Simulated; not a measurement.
Br: geometry relaxation

System: Br (P6/mmm, 1 atom in the cell).
Method: DFT, PBE, PAW with the program's default frozen-core files, scalar-relativistic, no spin polarisation.

Its volume is 0.40 times that of the source entry. It belongs to a series of runs on one base structure; here: shape and atoms relaxed at 0.4 of the volume.

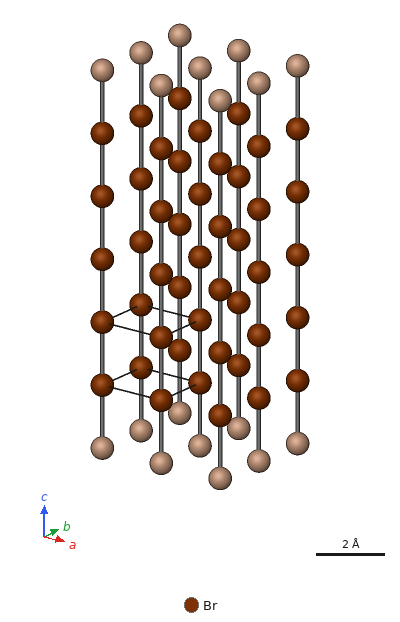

Fig. 1: The input geometry (ball-and-stick view of the cell of the calculation, repeated 2 × 2 × 4, seen slightly off an axis; neighbours outside the cell are drawn fainter). An atom can appear more than once, as a periodic image. Near neighbours in the periodic cell (some may lie outside the picture): Br has 2 Br at 1.91 Å.

### Input
```yaml
crystal:
  lattice:
    - [2.9340250389, 0.0, 0.0]
    - [-1.4670125194, 2.5409402191, 0.0]
    - [0.0, 0.0, 1.9148234367]
  atoms:
    - { symbol: Br, position: [0.0, 0.0, 0.0] }
kpoints:
  mp_grid: { grid: [15, 15, 14] }
scf:
  occupations: { method: fermi_dirac, width: 0.1 }
hamiltonian:
  xc: pbe
  pseudopotentials: { kind: paw }
output:
  forces: true
  stress: true
relax:
  f_tol: 0.005
  max_steps: 30
  cell: { stress_tol: 0.75, fix: [volume] }
```

Hardware: 1 thread of Arm Neoverse V1, 112 GiB of memory available, shared host.

Launch command:
```bash
dft run input.yaml --threads 1 --pin off --max-ram 2048MiB --backend cpu --events-out ev --progress --plain --runs-dir out
```

### The program's output
```
Engine: dft, aarch64-unknown-linux-gnu
Pseudopotentials: kind: paw
Pseudopotential: Br, paw, valence charge 7, recommended cutoff 420 eV (normal), Br.paw
Functional definition: PBE
  parameter kappa = 0.804
  parameter beta = 0.06672455060314922
  exchange = pbe_x(kappa = kappa, mu = beta*pi^2/3)
  correlation = pbe_c(beta = beta)
Crystal: 1 atoms, lattice volume = 14.275 Å³
Basis set: ecut = 420 eV, 271 PW (Γ), exchange–correlation on 40×40×30 points (8 copies of the dense FFT grid, shifted against one another)
Bands: 8, of which v1, the nominal top of the filled ones, is band 4 counted from 1 (3 counted from 0)
Symmetry: 24 space group operations
Space group: P6/mmm (ITA 191), of the structure as read, at distance tolerance 2.4e-5 Å
k-points: 216 of 3150
Non-local potential: Br, projectors of the file, l = 0: 2, l = 1: 2, l = 2: 2
PAW form: soft (Blöchl's): semilocal exchange-correlation on the pseudo side does not see the compensation charge
PAW one-centre angular grid: Br, 110 points (default); XC on 64 Gauss nodes
Initial density: superposition of atomic densities (neutral atoms: chi_scale 0, normalization atom), corrected by the library's trained network
Initial wavefunctions: pseudopotential atomic-orbital guess
Functional: x = pbe(κ = 0.804, μ = 0.2195149727645171), c = pbe(β = 0.06672455060314922)
SCF iter   1: F=—  HF=-2777.737134 eV  |F-HF|=—  |Δ(HF+E_count)|=         —  Δρ=7.89e-3  dr2=3.58e-3  ethr=1.77e-3  ⟨swp⟩=6.7  Hψ=15923  notcnv=0
preconditioner: auto → none  [metal: Δε(μ)=0.026 eV  Ē_g=21.248 eV  σ=0.100 eV  W_gap=0.06  n_scr=0 (ndim 8)  ℏωp=26.0 eV  f_vac=0.000  D(μ)=0.29/eV (n_scr^D=0)]
SCF iter   2: F=—  HF=-2777.739767 eV  |F-HF|=—  |Δ(HF+E_count)|=   2.63e-3  Δρ=3.61e-3  dr2=7.44e-4  ethr=5.12e-5  ⟨swp⟩=2.1  Hψ=3913  notcnv=0
SCF iter   3: F=—  HF=-2777.740904 eV  |F-HF|=—  |Δ(HF+E_count)|=   1.14e-3  Δρ=3.53e-4  dr2=1.28e-5  ethr=1.06e-5  ⟨swp⟩=2.4  Hψ=2414  notcnv=0
SCF iter   4: F=—  HF=-2777.740925 eV  |F-HF|=—  |Δ(HF+E_count)|=   2.09e-5  Δρ=5.98e-5  dr2=2.58e-7  ethr=1.83e-7  ⟨swp⟩=2.5  Hψ=2565  notcnv=0
iter 5 did not close the SCF: its close was put off for the readings that it lacked (scf_convergence_deferred on its scf_iter line)
SCF iter   5: F=-2777.740926 eV  HF=-2777.740926 eV  |F-HF|=1.17e-8  |Δ(HF+E_count)|=   6.07e-7  Δρ=1.10e-5  dr2=9.71e-9  ethr=3.69e-9  ⟨swp⟩=2.6  Hψ=2542  notcnv=0  defer=1
SCF iter   6: F=-2777.740926 eV  HF=-2777.740926 eV  |F-HF|=5.09e-11  |Δ(HF+E_count)|=   1.34e-8  Δρ=1.02e-6  dr2=1.18e-10  ethr=1.39e-10  ⟨swp⟩=2.7  Hψ=6045  notcnv=0
SCF 1 converged in 6 iterations: F = -2777.740926 eV  dr2 = 1.18e-10
  greatest PAW one-centre occupation: 0.937 electrons in one spin orbital (limit 2), on the Br atom at site 0 (counted from 0), in its partial waves of l = 0
relax step   1: F+E_penalty+E_count = -2777.74092558 eV  Δ(F+E_penalty+E_count) = +0.000e0 eV  max|allowed force component| = 0.000e0 eV/Å  Δτ_max = 0.0000 Å  P = +185.630 GPa  Ω = 14.275 Å³  fix = [volume]  reactions: volume +185.630 GPa  (6 SCF iters, dr2 threshold 1.00e-7 eV, accepted)
Initial density: handed on by an earlier stage of this run
Initial wavefunctions: those handed on with the density
iter 1 solved again at ethr=3.69e-5 eV; its pass at ethr=3.10e-3 eV (dr2=2.58e-3 eV) is discarded
SCF iter   1: F=—  HF=-2779.008843 eV  |F-HF|=—  |Δ(HF+E_count)|=         —  Δρ=5.10e-3  dr2=2.81e-3  ethr=3.69e-5  ⟨swp⟩=2.7  Hψ=18247  notcnv=0
preconditioner: auto → none  [metal: Δε(μ)=0.021 eV  Ē_g=20.933 eV  σ=0.100 eV  W_gap=0.05  n_scr=0 (ndim 8)  ℏωp=26.0 eV  f_vac=0.000  D(μ)=0.38/eV (n_scr^D=0)]
SCF iter   2: F=—  HF=-2779.006733 eV  |F-HF|=—  |Δ(HF+E_count)|=   2.11e-3  Δρ=1.86e-3  dr2=2.21e-4  ethr=3.69e-5  ⟨swp⟩=2.4  Hψ=2492  notcnv=0
SCF iter   3: F=—  HF=-2779.006450 eV  |F-HF|=—  |Δ(HF+E_count)|=   2.83e-4  Δρ=3.48e-4  dr2=4.94e-6  ethr=3.15e-6  ⟨swp⟩=2.4  Hψ=2448  notcnv=0
SCF iter   4: F=—  HF=-2779.006446 eV  |F-HF|=—  |Δ(HF+E_count)|=   4.20e-6  Δρ=2.88e-5  dr2=3.47e-8  ethr=1.43e-9  ⟨swp⟩=4.7  Hψ=7490  notcnv=0
SCF iter   5: F=-2779.006446 eV  HF=-2779.006446 eV  |F-HF|=3.65e-10  |Δ(HF+E_count)|=   2.70e-8  Δρ=3.82e-6  dr2=8.88e-10  ethr=4.96e-10  ⟨swp⟩=2.9  Hψ=6225  notcnv=0
SCF 2 converged in 5 iterations: F = -2779.006446 eV  dr2 = 8.88e-10
relax step   2: F+E_penalty+E_count = -2779.00644591 eV  Δ(F+E_penalty+E_count) = -1.266e0 eV  max|allowed force component| = 0.000e0 eV/Å  Δτ_max = 0.0000 Å  P = +154.814 GPa  Ω = 14.275 Å³  energy of the carried Pulay correction = -6.679e-5 eV  fix = [volume]  reactions: volume +154.814 GPa  (5 SCF iters, dr2 threshold 1.00e-7 eV, accepted)
Basis set: ecut = 420 eV, 283 PW (Γ), exchange–correlation on 40×40×30 points (8 copies of the dense FFT grid, shifted against one another)
iter 1 solved again at ethr=2.54e-5 eV; its pass at ethr=3.10e-3 eV (dr2=1.78e-3 eV) is discarded
SCF iter   1: F=—  HF=-2779.781174 eV  |F-HF|=—  |Δ(HF+E_count)|=         —  Δρ=4.61e-3  dr2=1.63e-3  ethr=2.54e-5  ⟨swp⟩=2.8  Hψ=18169  notcnv=0
preconditioner: auto → none  [metal: Δε(μ)=0.022 eV  Ē_g=20.672 eV  σ=0.100 eV  W_gap=0.06  n_scr=0 (ndim 8)  ℏωp=26.0 eV  f_vac=0.000  D(μ)=0.30/eV (n_scr^D=0)]
SCF iter   2: F=—  HF=-2779.780203 eV  |F-HF|=—  |Δ(HF+E_count)|=   9.70e-4  Δρ=1.86e-3  dr2=2.03e-4  ethr=2.33e-5  ⟨swp⟩=2.0  Hψ=2453  notcnv=0
SCF iter   3: F=—  HF=-2779.780061 eV  |F-HF|=—  |Δ(HF+E_count)|=   1.43e-4  Δρ=2.25e-4  dr2=1.99e-6  ethr=2.90e-6  ⟨swp⟩=2.7  Hψ=2439  notcnv=0
SCF iter   4: F=—  HF=-2779.780045 eV  |F-HF|=—  |Δ(HF+E_count)|=   1.57e-5  Δρ=1.69e-5  dr2=1.11e-8  ethr=1.43e-9  ⟨swp⟩=5.9  Hψ=5932  notcnv=0
SCF iter   5: F=-2779.780045 eV  HF=-2779.780045 eV  |F-HF|=9.78e-11  |Δ(HF+E_count)|=   9.38e-9  Δρ=2.36e-6  dr2=3.44e-10  ethr=1.58e-10  ⟨swp⟩=2.8  Hψ=5976  notcnv=0
SCF 3 converged in 5 iterations: F = -2779.780045 eV  dr2 = 3.44e-10
  greatest PAW one-centre occupation: 0.939 electrons in one spin orbital (limit 2), on the Br atom at site 0 (counted from 0), in its partial waves of l = 0
relax step   3: F+E_penalty+E_count = -2779.78004518 eV  Δ(F+E_penalty+E_count) = -7.736e-1 eV  max|allowed force component| = 0.000e0 eV/Å  Δτ_max = 0.0000 Å  P = +134.695 GPa  Ω = 14.275 Å³  energy of the carried Pulay correction = -1.354e-4 eV  fix = [volume]  reactions: volume +134.695 GPa  (5 SCF iters, dr2 threshold 1.00e-7 eV, accepted)
Basis set: ecut = 420 eV, 277 PW (Γ), exchange–correlation on 40×40×30 points (8 copies of the dense FFT grid, shifted against one another)
iter 1 solved again at ethr=2.12e-5 eV; its pass at ethr=3.10e-3 eV (dr2=1.48e-3 eV) is discarded
SCF iter   1: F=—  HF=-2780.156016 eV  |F-HF|=—  |Δ(HF+E_count)|=         —  Δρ=3.70e-3  dr2=1.74e-3  ethr=2.12e-5  ⟨swp⟩=3.0  Hψ=18060  notcnv=0
preconditioner: auto → none  [metal: Δε(μ)=0.121 eV  Ē_g=20.450 eV  σ=0.100 eV  W_gap=0.29  n_scr=0 (ndim 8)  ℏωp=26.0 eV  f_vac=0.000  D(μ)=0.30/eV (n_scr^D=0)]
SCF iter   2: F=—  HF=-2780.155087 eV  |F-HF|=—  |Δ(HF+E_count)|=   9.29e-4  Δρ=1.23e-3  dr2=1.42e-4  ethr=2.12e-5  ⟨swp⟩=2.3  Hψ=2478  notcnv=0
SCF iter   3: F=—  HF=-2780.155012 eV  |F-HF|=—  |Δ(HF+E_count)|=   7.51e-5  Δρ=2.23e-4  dr2=2.32e-6  ethr=2.03e-6  ⟨swp⟩=2.4  Hψ=2460  notcnv=0
SCF iter   4: F=—  HF=-2780.155011 eV  |F-HF|=—  |Δ(HF+E_count)|=   6.00e-7  Δρ=1.14e-5  dr2=7.44e-9  ethr=1.43e-9  ⟨swp⟩=5.9  Hψ=6012  notcnv=0
SCF iter   5: F=-2780.155011 eV  HF=-2780.155011 eV  |F-HF|=5.82e-11  |Δ(HF+E_count)|=   2.92e-9  Δρ=1.47e-6  dr2=1.12e-10  ethr=1.06e-10  ⟨swp⟩=2.1  Hψ=5651  notcnv=0
SCF 4 converged in 5 iterations: F = -2780.155011 eV  dr2 = 1.12e-10
  greatest PAW one-centre occupation: 0.940 electrons in one spin orbital (limit 2), on the Br atom at site 0 (counted from 0), in its partial waves of l = 0
relax step   4: F+E_penalty+E_count = -2780.15501093 eV  Δ(F+E_penalty+E_count) = -3.750e-1 eV  max|allowed force component| = 0.000e0 eV/Å  Δτ_max = 0.0000 Å  P = +120.371 GPa  Ω = 14.275 Å³  energy of the carried Pulay correction = -2.079e-4 eV  fix = [volume]  reactions: volume +120.371 GPa  (5 SCF iters, dr2 threshold 1.00e-7 eV, accepted)
iter 1 solved again at ethr=7.85e-6 eV; its pass at ethr=3.10e-3 eV (dr2=5.50e-4 eV) is discarded
SCF iter   1: F=—  HF=-2780.233417 eV  |F-HF|=—  |Δ(HF+E_count)|=         —  Δρ=2.22e-3  dr2=4.63e-4  ethr=7.85e-6  ⟨swp⟩=2.4  Hψ=17382  notcnv=0
preconditioner: auto → none  [metal: Δε(μ)=0.037 eV  Ē_g=20.358 eV  σ=0.100 eV  W_gap=0.09  n_scr=0 (ndim 8)  ℏωp=26.0 eV  f_vac=0.000  D(μ)=0.35/eV (n_scr^D=0)]
SCF iter   2: F=—  HF=-2780.233255 eV  |F-HF|=—  |Δ(HF+E_count)|=   1.61e-4  Δρ=8.55e-4  dr2=5.27e-5  ethr=6.62e-6  ⟨swp⟩=2.0  Hψ=2465  notcnv=0
SCF iter   3: F=—  HF=-2780.233263 eV  |F-HF|=—  |Δ(HF+E_count)|=   7.85e-6  Δρ=1.30e-4  dr2=6.45e-7  ethr=7.52e-7  ⟨swp⟩=2.8  Hψ=2455  notcnv=0
SCF iter   4: F=-2780.233264 eV  HF=-2780.233264 eV  |F-HF|=1.97e-9  |Δ(HF+E_count)|=   5.87e-7  Δρ=6.31e-6  dr2=4.42e-9  ethr=1.43e-9  ⟨swp⟩=5.1  Hψ=5495  notcnv=0
SCF 5 converged in 4 iterations: F = -2780.233264 eV  dr2 = 4.42e-9
  greatest PAW one-centre occupation: 0.941 electrons in one spin orbital (limit 2), on the Br atom at site 0 (counted from 0), in its partial waves of l = 0
relax step   5: F+E_penalty+E_count = -2780.23326390 eV  Δ(F+E_penalty+E_count) = -7.825e-2 eV  max|allowed force component| = 0.000e0 eV/Å  Δτ_max = 0.0000 Å  P = +115.315 GPa  Ω = 14.275 Å³  energy of the carried Pulay correction = -2.492e-4 eV  fix = [volume]  reactions: volume +115.315 GPa  (4 SCF iters, dr2 threshold 1.00e-7 eV, accepted)
iter 1 solved again at ethr=6.28e-6 eV; its pass at ethr=3.10e-3 eV (dr2=4.39e-4 eV) is discarded
SCF iter   1: F=—  HF=-2780.253063 eV  |F-HF|=—  |Δ(HF+E_count)|=         —  Δρ=2.14e-3  dr2=3.65e-4  ethr=6.28e-6  ⟨swp⟩=2.5  Hψ=17326  notcnv=0
preconditioner: auto → none  [metal: Δε(μ)=0.093 eV  Ē_g=20.289 eV  σ=0.100 eV  W_gap=0.23  n_scr=0 (ndim 8)  ℏωp=26.0 eV  f_vac=0.000  D(μ)=0.31/eV (n_scr^D=0)]
SCF iter   2: F=—  HF=-2780.252962 eV  |F-HF|=—  |Δ(HF+E_count)|=   1.01e-4  Δρ=8.58e-4  dr2=4.42e-5  ethr=5.21e-6  ⟨swp⟩=2.0  Hψ=2376  notcnv=0
SCF iter   3: F=—  HF=-2780.252991 eV  |F-HF|=—  |Δ(HF+E_count)|=   2.88e-5  Δρ=1.25e-4  dr2=5.65e-7  ethr=6.31e-7  ⟨swp⟩=2.3  Hψ=2462  notcnv=0
SCF iter   4: F=-2780.252992 eV  HF=-2780.252992 eV  |F-HF|=1.65e-9  |Δ(HF+E_count)|=   5.00e-7  Δρ=5.65e-6  dr2=3.85e-9  ethr=1.43e-9  ⟨swp⟩=5.0  Hψ=5446  notcnv=0
SCF 6 converged in 4 iterations: F = -2780.252992 eV  dr2 = 3.85e-9
relax step   6: F+E_penalty+E_count = -2780.25299153 eV  Δ(F+E_penalty+E_count) = -1.973e-2 eV  max|allowed force component| = 0.000e0 eV/Å  Δτ_max = 0.0000 Å  P = +112.235 GPa  Ω = 14.275 Å³  energy of the carried Pulay correction = -2.865e-4 eV  fix = [volume]  reactions: volume +112.235 GPa  (4 SCF iters, dr2 threshold 1.00e-7 eV, accepted)
Basis set: ecut = 420 eV, 277 PW (Γ), exchange–correlation on 36×36×32 points (8 copies of the dense FFT grid, shifted against one another)
Initial wavefunctions: pseudopotential atomic-orbital guess (no wavefunctions were taken with the density)
iter 1 solved again at ethr=6.12e-7 eV; its pass at ethr=3.10e-3 eV (dr2=4.28e-5 eV) is discarded
SCF iter   1: F=—  HF=-2780.257365 eV  |F-HF|=—  |Δ(HF+E_count)|=         —  Δρ=7.06e-4  dr2=8.48e-6  ethr=6.12e-7  ⟨swp⟩=3.6  Hψ=20666  notcnv=0
preconditioner: auto → none  [metal: Δε(μ)=0.096 eV  Ē_g=20.293 eV  σ=0.100 eV  W_gap=0.23  n_scr=0 (ndim 8)  ℏωp=26.0 eV  f_vac=0.000  D(μ)=0.31/eV (n_scr^D=0)]
SCF iter   2: F=—  HF=-2780.257369 eV  |F-HF|=—  |Δ(HF+E_count)|=   3.49e-6  Δρ=3.60e-4  dr2=2.19e-6  ethr=1.21e-7  ⟨swp⟩=1.3  Hψ=1821  notcnv=0
SCF iter   3: F=—  HF=-2780.257375 eV  |F-HF|=—  |Δ(HF+E_count)|=   6.85e-6  Δρ=8.93e-6  dr2=2.58e-9  ethr=3.12e-8  ⟨swp⟩=2.6  Hψ=2451  notcnv=0
SCF iter   4: F=-2780.257375 eV  HF=-2780.257375 eV  |F-HF|=5.46e-12  |Δ(HF+E_count)|=   2.31e-9  Δρ=1.11e-6  dr2=5.26e-11  ethr=3.21e-11  ⟨swp⟩=5.0  Hψ=5412  notcnv=0
SCF 7 converged in 4 iterations: F = -2780.257375 eV  dr2 = 5.26e-11
relax step   7: F+E_penalty+E_count = -2780.25737541 eV  Δ(F+E_penalty+E_count) = -4.384e-3 eV  max|allowed force component| = 0.000e0 eV/Å  Δτ_max = 0.0000 Å  P = +112.624 GPa  Ω = 14.275 Å³  fix = [volume]  reactions: volume +112.624 GPa  stress off target by 3.28e-1 GPa on what of the cell is left free  SCF on the basis re-selected at this cell (its energy is not comparable with the rows above)  (4 SCF iters)
```

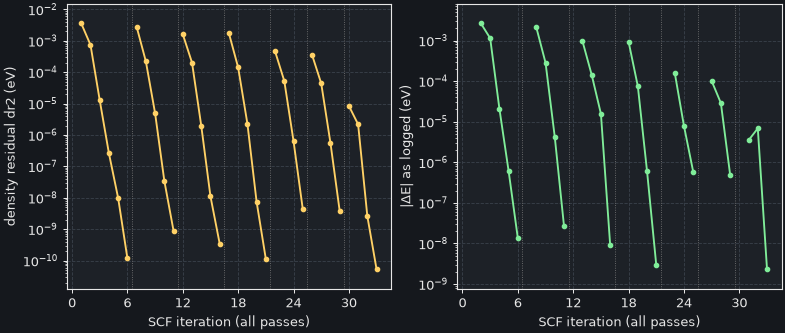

Fig. 2: Convergence of the self-consistent field: density residual dr2 and size of the energy change against the SCF iteration. The dotted lines part the SCF passes of the relaxation: geometry steps, rejected trials and re-solves on a re-selected basis. The 7 passes take 4 to 6 iterations each, 33 in all.

```
basis re-selected at this cell: Δ(F+E_penalty+E_count) = -4.384e-3 eV, ΔP = +0.389 GPa vs the last step (what re-selecting the basis moved, of the pressure what is left beyond the Pulay correction that the steps carried, after the strain that the cell walked since its last selection, with what the two solves' SCF thresholds leave and, on support functions, any second-order correction that the steps lacked; it is no measure of the basis error at this ecutwfc). The dense FFT grid was sized anew with the basis: this SCF ran on 18×18×16 points, the steps before it on 20×20×15, so part of this shift can come from that change (see relax.cell in the input reference). This SCF's stress stands 3.28e-1 GPa from its target on what of the cell is left free (relax.cell.stress_tol is 7.50e-1 GPa) and its largest allowed force component is 0.00e0 eV/Å (relax.f_tol is 5.00e-3 eV/Å): within both
SCF converged after 4 iterations
Free energy (F): -2780.257375 eV
Harris-Foulkes:  -2780.257375 eV  (|F-HF|=5.46e-12)
Internal energy: -2780.246410 eV  (E = F + TS)
E sigma→0 (E₀):  -2780.251893 eV
Entropy (-TS):   -0.010965 eV (-10.965 meV/atom)
Fermi energy:    15.830487 eV
--- Per-component energies (eV) ---
  E_band       = 46.398300
  E_kinetic    = 145.439678
  E_local      = -84.451428  (includes V_loc(G=0)·N_el)
  E_nonlocal   = 73.543093
  E_hartree    = 16.468997
  E_xc         = -268.315530
  E_vxc        = -108.821850  (∫ρ·V_xc dr)
  E_paw        = -2247.516862  (= ΣΔE_a)
  E_vpaw       = -12.249201  (= ΣTr[D̂ρ^β])
  E_aug_tail   = -0.000000  (compensation charges beyond the density's cutoff)
  E_ewald      = -415.414359
  E_smearing   = -0.010965  (= −TS)
  E_closure    = -0.000000  (closes the sum)
  Σ components = -2780.257375   (vs F -2780.257375, Δ=0.00e0)
--- Forces (eV/Å), atoms counted from 1 ---
  atom   1  Br     0.00000000     0.00000000     0.00000000
  max |Σ_I F_I| component: 5.14e-34 eV/Å
--- Stress (GPa, compression-positive) ---
      112.460100       0.000000       0.000000
        0.000000     112.460100       0.000000
        0.000000       0.000000     112.952005
  P = ⅓ Tr σ = 112.6241 GPa (1126.241 kbar)
--- Relaxed structure (6 steps of the walk, 6 accepted, 1 SCFs on fresh bases) ---
  F+E_penalty+E_count = -2780.25737541 eV   max|allowed force component| = 0.000e0 eV/Å   (the final SCF, on the basis selected at the relaxed cell)
  cell:  # Å, volume = 14.2754 Å³
    - [2.6680787252907843, -2.625091582680118e-11, 0.0]
    - [-1.3340393626226583, 2.3106239554117476, 0.0]
    - [0.0, 0.0, 2.315576248552316]
  atoms:
    - { symbol: Br, position: [0.0, 0.0, 0.0] }
```

### Trajectory as extended XYZ (Å, eV, eV/Å), 7 frames, from step=1 to step=7
```
1
Lattice="2.9340 0.0000 0.0000 -1.4670 2.5409 0.0000 0.0000 0.0000 1.9148" Properties=species:S:1:pos:R:3:forces:R:3 step=1 energy=-2777.74093 pressure_GPa=185.63
Br    0.0000    0.0000    0.0000    0.0000   0.0000   0.0000
1
Lattice="2.8642 0.0000 0.0000 -1.4321 2.4805 0.0000 0.0000 0.0000 2.0093" Properties=species:S:1:pos:R:3:forces:R:3 step=2 energy=-2779.00645 pressure_GPa=154.81
Br    0.0000    0.0000    0.0000    0.0000   0.0000   0.0000
1
Lattice="2.7977 0.0000 0.0000 -1.3989 2.4229 0.0000 0.0000 0.0000 2.1059" Properties=species:S:1:pos:R:3:forces:R:3 step=3 energy=-2779.78004 pressure_GPa=134.69
Br    0.0000    0.0000    0.0000    0.0000   0.0000   0.0000
1
Lattice="2.7328 0.0000 0.0000 -1.3664 2.3667 0.0000 0.0000 0.0000 2.2072" Properties=species:S:1:pos:R:3:forces:R:3 step=4 energy=-2780.15501 pressure_GPa=120.37
Br    0.0000    0.0000    0.0000    0.0000   0.0000   0.0000
1
Lattice="2.6982 0.0000 0.0000 -1.3491 2.3367 0.0000 0.0000 0.0000 2.2642" Properties=species:S:1:pos:R:3:forces:R:3 step=5 energy=-2780.23326 pressure_GPa=115.31
Br    0.0000    0.0000    0.0000    0.0000   0.0000   0.0000
1
Lattice="2.6681 0.0000 0.0000 -1.3340 2.3106 0.0000 0.0000 0.0000 2.3156" Properties=species:S:1:pos:R:3:forces:R:3 step=6 energy=-2780.25299 pressure_GPa=112.24
Br    0.0000    0.0000    0.0000    0.0000   0.0000   0.0000
1
Lattice="2.6681 0.0000 0.0000 -1.3340 2.3106 0.0000 0.0000 0.0000 2.3156" Properties=species:S:1:pos:R:3:forces:R:3 step=7 energy=-2780.25738 pressure_GPa=112.62
Br    0.0000    0.0000    0.0000    0.0000   0.0000   0.0000
```

### Results in brief

- outcome: converged
- space group (tolerance 0.01 Å): P6/mmm (191)
- electrons treated: 7
- free energy: −2780.2574 eV
- Fermi energy: 15.830 eV
- pressure: 112.62 GPa
- final volume: 14.28 Å³
- largest force (length of the vector) at the end: under 0.001 eV/Å
- final cell: a = 2.668 Å, b = 2.668 Å, c = 2.316 Å, α = 90.00°, β = 90.00°, γ = 120.00°
- wall time: 13 s
- peak memory: 0.29 GiB

### Remarks

The cell holds an odd number of electrons but the run has no spin polarisation. The cell is under a pressure of 113 GPa at this level, so it is not at its volume of zero pressure.
